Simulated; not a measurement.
# Run report: LaTe$_{2}$, geometry relaxation (part 1 of 2)

System: LaTe$_{2}$ (P4/nmm, 6 atoms in the cell).
Method: DFT PBEsol, scalar-relativistic, plane waves, PAW, no spin polarisation.

The structure was built on a prototype by a generator; it need not be a known phase.

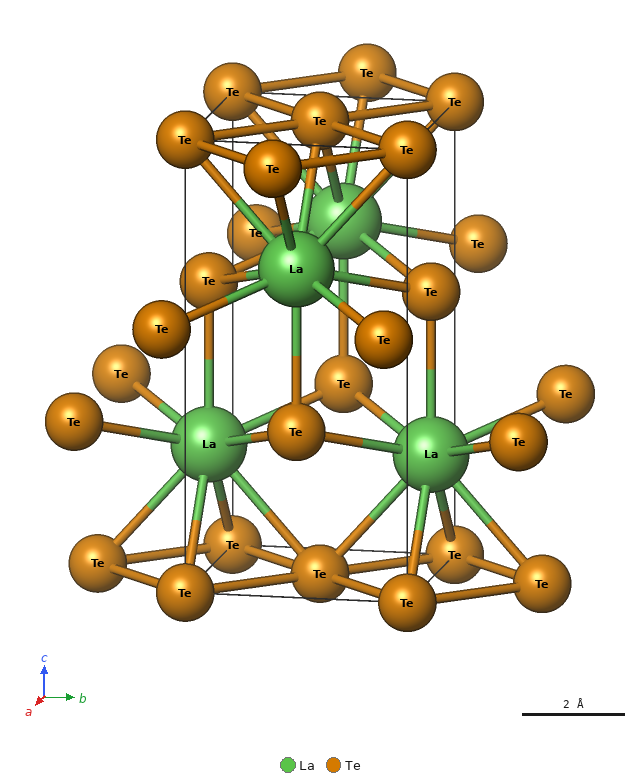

**Figure 1.** The starting structure (ball-and-stick view of the cell of the calculation, seen slightly off an axis; bonded neighbours outside the cell are drawn too). An atom can appear more than once, as a periodic image. Near neighbours in the periodic cell (some may lie outside the picture): La has 9 Te at 3.28 to 3.37 Å; Te has 5 La at 3.28 to 3.29 Å; Te has 4 La at 3.37 Å and 4 Te at 3.17 Å.

## Input file
```yaml
crystal:
  lattice:
    - [4.4799744941, 0.0, 0.0]
    - [0.0, 4.4799744941, 0.0]
    - [0.0, 0.0, 9.1465467344]
  atoms:
    - { symbol: La, position: [0.5, 0.0, 0.2745661702] }
    - { symbol: La, position: [0.0, 0.5, 0.7254338298] }
    - { symbol: Te, position: [0.5, 0.0, 0.6338851092] }
    - { symbol: Te, position: [0.0, 0.5, 0.3661148908] }
    - { symbol: Te, position: [0.0, 0.0, 0.0] }
    - { symbol: Te, position: [0.5, 0.5, 0.0] }
basis:
  ecutwfc: 420
kpoints:
  mp_grid: { grid: [8, 8, 4] }
hamiltonian:
  xc: pbesol
scf:
  occupations: { method: gaussian, width: 0.05 }
output:
  forces: true
  stress: true
  eigenvalues: true
relax:
  adjacent_minimum: "off"
  f_tol: 0.005
  max_steps: 80
  cell: { stress_tol: 0.05 }
```

Machine: 8 threads of Intel Xeon @ 2.50GHz (Skylake/Cascade Lake), 32 GiB of memory available, shared host.

Command:
```bash
dft run input.yaml --threads 8 --pin off --max-ram 14336MiB --backend cpu --events-out ev --progress --plain --runs-dir out
```

## What the program printed
```
Engine: dft, x86_64-unknown-linux-gnu
Pseudopotentials: kind: paw
Pseudopotential: La, paw, valence charge 11, recommended cutoff 420 eV (normal), La.paw
Pseudopotential: Te, paw, valence charge 16, recommended cutoff 420 eV (normal), Te.paw
Functional definition: PBEsol
  exchange = pbesol_x
  correlation = pbesol_c
Crystal: 6 atoms, lattice volume = 183.573 Å³
Basis set: ecut = 420 eV, 3631 PW (Γ), exchange–correlation on 60×60×128 points (8 copies of the dense FFT grid, shifted against one another)
Bands: 52, of which v1, the nominal top of the filled ones, is band 43 counted from 1 (42 counted from 0)
Symmetry: 16 space group operations
Space group: P4/nmm (ITA 129), of the structure as read, at distance tolerance 5.7e-5 Å
k-points: 45 of 256
Non-local potential: La, projectors of the file, l = 0: 3, l = 1: 2, l = 2: 2, l = 3: 3
Non-local potential: Te, projectors of the file, l = 0: 2, l = 1: 2, l = 2: 2, l = 3: 2
PAW form: soft (Blöchl's): semilocal exchange-correlation on the pseudo side does not see the compensation charge
PAW frozen core: La, regenerated for the run's functional, and the local potential with it (the file was generated under x = pbe(κ = 0.804, μ = 0.2195149727645171), c = pbe(β = 0.06672455060314922))
PAW frozen core: Te, regenerated for the run's functional, and the local potential with it (the file was generated under x = pbe(κ = 0.804, μ = 0.2195149727645171), c = pbe(β = 0.06672455060314922))
PAW one-centre angular grid: La, 590 points (default); XC on 64 Gauss nodes
PAW one-centre angular grid: Te, 590 points (default); XC on 64 Gauss nodes
Initial density: superposition of atomic densities (neutral atoms: chi_scale 0, normalization atom), corrected by the library's trained network
Initial wavefunctions: pseudopotential atomic-orbital guess
Functional: x = pbesol(κ = 0.804, μ = 0.12345679012345678), c = pbesol(β = 0.046)
SCF iter   1: F=—  HF=-39937.129921 eV  |F-HF|=—  |Δ(HF+E_count)|=         —  Δρ=3.91e-3  dr2=1.93e-2  ethr=1.77e-3  ⟨swp⟩=8.6  Hψ=9460  notcnv=0  defer=2
preconditioner: auto → Kerker (q_TF=auto, 2.404 Å⁻¹)  [metal: Δε(μ)=0.048 eV  Ē_g=9.859 eV  σ=0.050 eV  W_gap=0.50  n_scr=38 (ndim 8)  ℏωp=17.8 eV  f_vac=0.000  D(μ)=2.33/eV (n_scr^D=8)]
SCF iter   2: F=—  HF=-39937.123757 eV  |F-HF|=—  |Δ(HF+E_count)|=   6.16e-3  Δρ=2.29e-3  dr2=7.11e-3  ethr=2.25e-5  ⟨swp⟩=2.4  Hψ=3895  notcnv=0  defer=36
preconditioner: auto → Resta (q_TF=auto, 2.404 Å⁻¹)  ε∞=4.3  [insulator: Δε(μ)=0.048 eV  Ē_g=9.852 eV  σ=0.050 eV  W_gap=0.50  n_scr=38 (ndim 8)  ℏωp=17.8 eV  f_vac=0.000  D(μ)=2.30/eV (n_scr^D=8)  ε∞_Penn≈4.3]
SCF iter   3: F=—  HF=-39937.124933 eV  |F-HF|=—  |Δ(HF+E_count)|=   1.18e-3  Δρ=4.76e-4  dr2=7.50e-4  ethr=8.27e-6  ⟨swp⟩=2.0  Hψ=4129  notcnv=0  defer=36
SCF iter   4: F=—  HF=-39937.124613 eV  |F-HF|=—  |Δ(HF+E_count)|=   3.19e-4  Δρ=2.15e-4  dr2=1.22e-4  ethr=8.72e-7  ⟨swp⟩=2.0  Hψ=4120  notcnv=0  defer=36
SCF iter   5: F=—  HF=-39937.124583 eV  |F-HF|=—  |Δ(HF+E_count)|=   3.06e-5  Δρ=6.66e-5  dr2=1.18e-5  ethr=1.42e-7  ⟨swp⟩=2.0  Hψ=4121  notcnv=0  defer=36
SCF iter   6: F=—  HF=-39937.124576 eV  |F-HF|=—  |Δ(HF+E_count)|=   6.45e-6  Δρ=2.78e-5  dr2=1.79e-6  ethr=1.38e-8  ⟨swp⟩=2.0  Hψ=3140  notcnv=0  defer=41
SCF iter   7: F=—  HF=-39937.124576 eV  |F-HF|=—  |Δ(HF+E_count)|=   1.80e-7  Δρ=6.14e-6  dr2=1.31e-7  ethr=2.08e-9  ⟨swp⟩=2.0  Hψ=4126  notcnv=0  defer=45
SCF iter   8: F=-39937.124576 eV  HF=-39937.124576 eV  |F-HF|=9.71e-9  |Δ(HF+E_count)|=   1.42e-8  Δρ=1.90e-6  dr2=1.22e-8  ethr=1.16e-10  ⟨swp⟩=14.0  Hψ=10431  notcnv=0
SCF 1 converged in 8 iterations: F = -39937.124576 eV  dr2 = 1.22e-8
  greatest PAW one-centre occupation: 0.998 electrons in one spin orbital (limit 2), on the Te atom at site 5 (counted from 0), in its partial waves of l = 2
relax step   1: F+E_penalty+E_count = -39937.12457603 eV  Δ(F+E_penalty+E_count) = +0.000e0 eV  max|allowed force component| = 6.934e-2 eV/Å  Δτ_max = 0.0000 Å  P = +0.130 GPa  Ω = 183.573 Å³  (8 SCF iters, dr2 threshold 1.00e-7 eV, accepted)
Crystal: 6 atoms, lattice volume = 184.336 Å³
Basis set: ecut = 420 eV, 3615 PW (Γ), exchange–correlation on 60×60×128 points (8 copies of the dense FFT grid, shifted against one another)
Initial density: handed on by an earlier stage of this run
Initial wavefunctions: those handed on with the density
iter 1 solved again at ethr=8.69e-6 eV; its pass at ethr=3.10e-3 eV (dr2=7.47e-3 eV) is discarded
SCF iter   1: F=—  HF=-39937.127903 eV  |F-HF|=—  |Δ(HF+E_count)|=         —  Δρ=8.57e-4  dr2=7.46e-3  ethr=8.69e-6  ⟨swp⟩=2.5  Hψ=12346  notcnv=0  defer=5
preconditioner: auto → Resta (q_TF=auto, 2.403 Å⁻¹)  ε∞=4.2  [insulator: Δε(μ)=0.061 eV  Ē_g=9.843 eV  σ=0.050 eV  W_gap=0.60  n_scr=38 (ndim 8)  ℏωp=17.7 eV  f_vac=0.000  D(μ)=2.15/eV (n_scr^D=8)  ε∞_Penn≈4.2]
SCF iter   2: F=—  HF=-39937.126491 eV  |F-HF|=—  |Δ(HF+E_count)|=   1.41e-3  Δρ=4.24e-4  dr2=9.02e-4  ethr=8.68e-6  ⟨swp⟩=2.2  Hψ=3042  notcnv=0
SCF iter   3: F=—  HF=-39937.126241 eV  |F-HF|=—  |Δ(HF+E_count)|=   2.50e-4  Δρ=1.43e-4  dr2=6.15e-5  ethr=1.05e-6  ⟨swp⟩=2.0  Hψ=3258  notcnv=0
SCF iter   4: F=—  HF=-39937.126225 eV  |F-HF|=—  |Δ(HF+E_count)|=   1.66e-5  Δρ=3.42e-5  dr2=3.05e-6  ethr=7.15e-8  ⟨swp⟩=2.0  Hψ=3351  notcnv=0
SCF iter   5: F=-39937.126224 eV  HF=-39937.126224 eV  |F-HF|=8.79e-9  |Δ(HF+E_count)|=   3.98e-7  Δρ=9.99e-6  dr2=1.84e-7  ethr=3.49e-10  ⟨swp⟩=14.7  Hψ=13583  notcnv=0
SCF 2 converged in 5 iterations: F = -39937.126224 eV  dr2 = 1.84e-7
relax step   2: F+E_penalty+E_count = -39937.12622413 eV  Δ(F+E_penalty+E_count) = -1.648e-3 eV  max|allowed force component| = 5.606e-2 eV/Å  Δτ_max = 0.0172 Å  P = -0.123 GPa  Ω = 184.336 Å³  energy of the carried Pulay correction = -9.552e-5 eV  (5 SCF iters, dr2 threshold 3.01e-7 eV, accepted)
Crystal: 6 atoms, lattice volume = 183.974 Å³
iter 1 solved again at ethr=2.29e-6 eV; its pass at ethr=3.10e-3 eV (dr2=1.97e-3 eV) is discarded
SCF iter   1: F=—  HF=-39937.127295 eV  |F-HF|=—  |Δ(HF+E_count)|=         —  Δρ=3.91e-4  dr2=2.08e-3  ethr=2.29e-6  ⟨swp⟩=3.4  Hψ=12182  notcnv=0
preconditioner: auto → Kerker (q_TF=auto, 2.404 Å⁻¹)  [metal: Δε(μ)=0.029 eV  Ē_g=9.837 eV  σ=0.050 eV  W_gap=0.30  n_scr=38 (ndim 8)  ℏωp=17.7 eV  f_vac=0.000  D(μ)=2.39/eV (n_scr^D=8)]
SCF iter   2: F=—  HF=-39937.127143 eV  |F-HF|=—  |Δ(HF+E_count)|=   1.52e-4  Δρ=2.47e-4  dr2=1.13e-3  ethr=2.29e-6  ⟨swp⟩=1.0  Hψ=2340  notcnv=0
SCF iter   3: F=—  HF=-39937.126961 eV  |F-HF|=—  |Δ(HF+E_count)|=   1.81e-4  Δρ=8.33e-5  dr2=7.81e-5  ethr=1.31e-6  ⟨swp⟩=2.0  Hψ=2764  notcnv=0
SCF iter   4: F=—  HF=-39937.126946 eV  |F-HF|=—  |Δ(HF+E_count)|=   1.57e-5  Δρ=4.39e-5  dr2=1.01e-5  ethr=9.08e-8  ⟨swp⟩=2.0  Hψ=2734  notcnv=0
SCF iter   5: F=—  HF=-39937.126944 eV  |F-HF|=—  |Δ(HF+E_count)|=   1.24e-6  Δρ=1.24e-5  dr2=6.05e-7  ethr=1.18e-8  ⟨swp⟩=2.2  Hψ=3295  notcnv=0
SCF iter   6: F=-39937.126944 eV  HF=-39937.126944 eV  |F-HF|=1.58e-8  |Δ(HF+E_count)|=   5.77e-8  Δρ=5.24e-6  dr2=8.73e-8  ethr=2.28e-10  ⟨swp⟩=12.1  Hψ=12529  notcnv=0
SCF 3 converged in 6 iterations: F = -39937.126944 eV  dr2 = 8.73e-8
relax step   3: F+E_penalty+E_count = -39937.12694431 eV  Δ(F+E_penalty+E_count) = -7.202e-4 eV  max|allowed force component| = 2.217e-3 eV/Å  Δτ_max = 0.0082 Å  P = -0.010 GPa  Ω = 183.974 Å³  energy of the carried Pulay correction = -5.025e-5 eV  (6 SCF iters, dr2 threshold 1.96e-7 eV, accepted)
Basis set: ecut = 420 eV, 3615 PW (Γ), exchange–correlation on 64×64×128 points (8 copies of the dense FFT grid, shifted against one another)
Initial wavefunctions: pseudopotential atomic-orbital guess (no wavefunctions were taken with the density)
iter 1 solved again at ethr=5.12e-7 eV; its pass at ethr=3.10e-3 eV (dr2=4.40e-4 eV) is discarded
SCF iter   1: F=—  HF=-39937.126978 eV  |F-HF|=—  |Δ(HF+E_count)|=         —  Δρ=6.59e-5  dr2=2.50e-7  ethr=5.12e-7  ⟨swp⟩=4.2  Hψ=15837  notcnv=0
eigensolver tolerance schedule: the retry pair's looser diagonalisation over-reported the residual by 1759.26 of it (diagonalisation noise at 0.41 of the residual, at the tolerance the schedule requests for it); recorded, not acted on — ethr = c·dr2/N_el stays at c = 1.0e-1
preconditioner: auto → Resta (q_TF=auto, 2.404 Å⁻¹)  ε∞=4.2  [insulator: Δε(μ)=0.051 eV  Ē_g=9.842 eV  σ=0.050 eV  W_gap=0.53  n_scr=38 (ndim 8)  ℏωp=17.7 eV  f_vac=0.000  D(μ)=2.38/eV (n_scr^D=8)  ε∞_Penn≈4.2]
SCF iter   2: F=—  HF=-39937.126991 eV  |F-HF|=—  |Δ(HF+E_count)|=   1.27e-5  Δρ=3.33e-5  dr2=7.79e-8  ethr=2.91e-10  ⟨swp⟩=3.3  Hψ=5925  notcnv=0
SCF iter   3: F=—  HF=-39937.126995 eV  |F-HF|=—  |Δ(HF+E_count)|=   4.56e-6  Δρ=2.21e-6  dr2=6.22e-9  ethr=9.05e-11  ⟨swp⟩=2.3  Hψ=4169  notcnv=0
SCF iter   4: F=—  HF=-39937.126995 eV  |F-HF|=—  |Δ(HF+E_count)|=  5.53e-10  Δρ=1.33e-6  dr2=1.33e-9  ethr=7.23e-12  ⟨swp⟩=2.0  Hψ=4273  notcnv=0
SCF iter   5: F=—  HF=-39937.126995 eV  |F-HF|=—  |Δ(HF+E_count)|=   4.61e-9  Δρ=3.39e-7  dr2=2.31e-10  ethr=1.55e-12  ⟨swp⟩=2.0  Hψ=3825  notcnv=0
SCF iter   6: F=-39937.126995 eV  HF=-39937.126995 eV  |F-HF|=1.46e-11  |Δ(HF+E_count)|=  2.62e-10  Δρ=1.20e-7  dr2=1.64e-11  ethr=1.00e-12  ⟨swp⟩=8.3  Hψ=9482  notcnv=0
SCF 4 converged in 6 iterations: F = -39937.126995 eV  dr2 = 1.64e-11
relax step   4: F+E_penalty+E_count = -39937.12699528 eV  Δ(F+E_penalty+E_count) = -5.097e-5 eV  max|allowed force component| = 2.302e-3 eV/Å  Δτ_max = 0.0000 Å  P = -0.010 GPa  Ω = 183.974 Å³  stress off target by 3.50e-2 GPa  SCF on the basis re-selected at this cell (its energy is not comparable with the rows above)  (6 SCF iters)
```

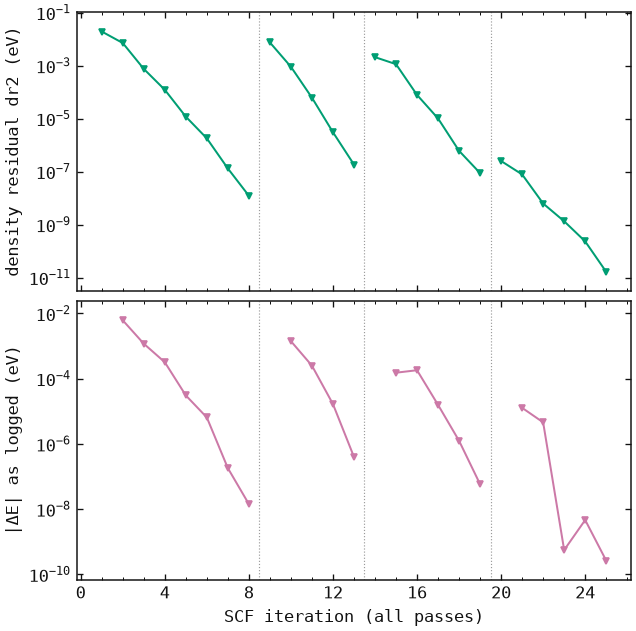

**Figure 2.** Convergence of the self-consistent field: density residual dr2 and size of the energy change against the SCF iteration. The dotted lines part the SCF passes of the relaxation: geometry steps, rejected trials and re-solves on a re-selected basis. The passes take 8, 5, 6 and 6 iterations.

Run time: the PBEsol cell relaxation behind this (6 atoms in its input) needed 25 s (wall time) on 8 threads of Intel Xeon Platinum 8259CL (Skylake/Cascade Lake). The machine was shared, and the program was a development build.
